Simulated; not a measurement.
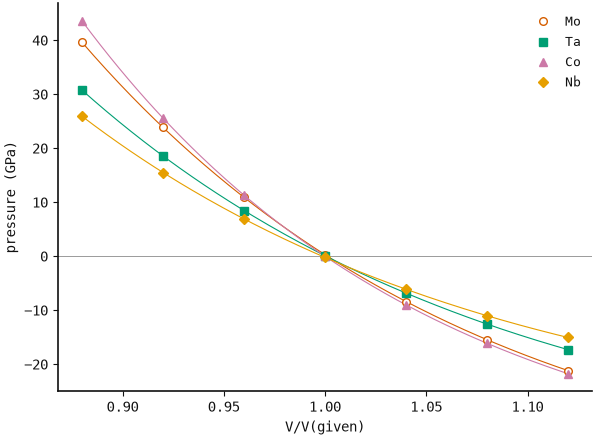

Plotted: pressure against V/V(given), with one curve for each element, for Co, Mo, Nb and Ta (all in space group Fm-3m (No. 225)).

Calculation: plane-wave DFT, scalar-relativistic PAW made under PBE with cores redone for the functional, no dispersion; the given relaxed cell is scaled uniformly, energy at zero smearing counts from the unscaled cell, pressure at the given Fermi-Dirac smearing is positive in compression. Level: PBE, no spin polarisation.

- wave cutoff: 420 eV
- smearing width: 0.1 eV

Settings that differ: Mo: k mesh 15×15×15; Ta: k mesh 14×14×14; Co: k mesh 18×18×18; Nb: k mesh 14×14×14; V(given) differs: Mo 16.04 Å³/atom, Ta 18.83 Å³/atom, Co 10.34 Å³/atom, Nb 18.80 Å³/atom.

Question: Order the curves by fitted bulk modulus, smallest first.

Answer: Nb 163, Ta 190, Mo 239, Co 256 GPa.

Question: For Mo: how does the pressure vary with V/V(given)?

Answer: It falls from 39.61 GPa at V/V(given) 0.88 to −21.18 GPa at 1.12, and changes sign near 1.00.

Note: held non-magnetic: a magnetic state may lie lower (Co).

The computed values:

Mo:
| V/V(given) | pressure (GPa) |
| --- | --- |
| 0.88 | 39.61 |
| 0.92 | 23.85 |
| 0.96 | 10.90 |
| 1.00 | 0.28 |
| 1.04 | −8.39 |
| 1.08 | −15.46 |
| 1.12 | −21.18 |

Ta:
| V/V(given) | pressure (GPa) |
| --- | --- |
| 0.88 | 30.75 |
| 0.92 | 18.56 |
| 0.96 | 8.46 |
| 1.00 | 0.09 |
| 1.04 | −6.83 |
| 1.08 | −12.57 |
| 1.12 | −17.30 |

Co:
| V/V(given) | pressure (GPa) |
| --- | --- |
| 0.88 | 43.55 |
| 0.92 | 25.57 |
| 0.96 | 11.30 |
| 1.00 | −0.02 |
| 1.04 | −9.01 |
| 1.08 | −16.13 |
| 1.12 | −21.76 |

Nb:
| V/V(given) | pressure (GPa) |
| --- | --- |
| 0.88 | 25.91 |
| 0.92 | 15.50 |
| 0.96 | 6.90 |
| 1.00 | −0.22 |
| 1.04 | −6.12 |
| 1.08 | −11.02 |
| 1.12 | −15.05 |

Run times: 28 timed runs behind this (PBE equation of state) took 1.6 to 3.5 s of wall time each (median 2.3 s), on one thread of Intel Xeon Platinum 8259CL (Skylake/Cascade Lake). Launch command: `dft run input.yaml --threads 1 --pin off --max-ram 3584MiB --backend cpu --events-out ev --progress --plain --runs-dir out`. The hosts were shared, and the program was a development build.
